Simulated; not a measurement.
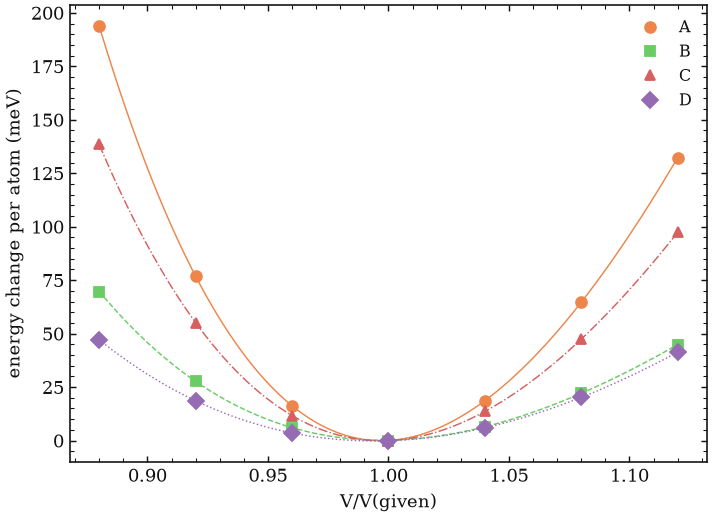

The figure shows the energy change per atom against V/V(given), with one curve for each element, for Co, In, Rh and Y (all in space group Pm-3m (No. 221)). The labels are replaced by letters.

How it was computed, with an electronic-structure code: plane-wave DFT, scalar-relativistic PAW made under PBE with cores redone for the functional, no dispersion; the given relaxed cell is scaled uniformly, energy at zero smearing counts from the unscaled cell, pressure at the given Fermi-Dirac smearing is positive in compression. Level: LDA, no spin polarisation.

```json
{"setting": "wave cutoff", "value": "420 eV"}
{"setting": "smearing width", "value": "0.1 eV"}
```

### Which letter stands for which compound?

A: Rh; B: In; C: Co; D: Y.

Note: held non-magnetic: a magnetic state may lie lower (Co).

Cost: 28 timed runs behind this took 0.37 to 1.6 s of wall time each (median 0.9 s), on 2 threads of various AMD EPYC, Arm Neoverse and Intel Xeon processors (where recorded). Some hosts were shared, and the program was a development build.
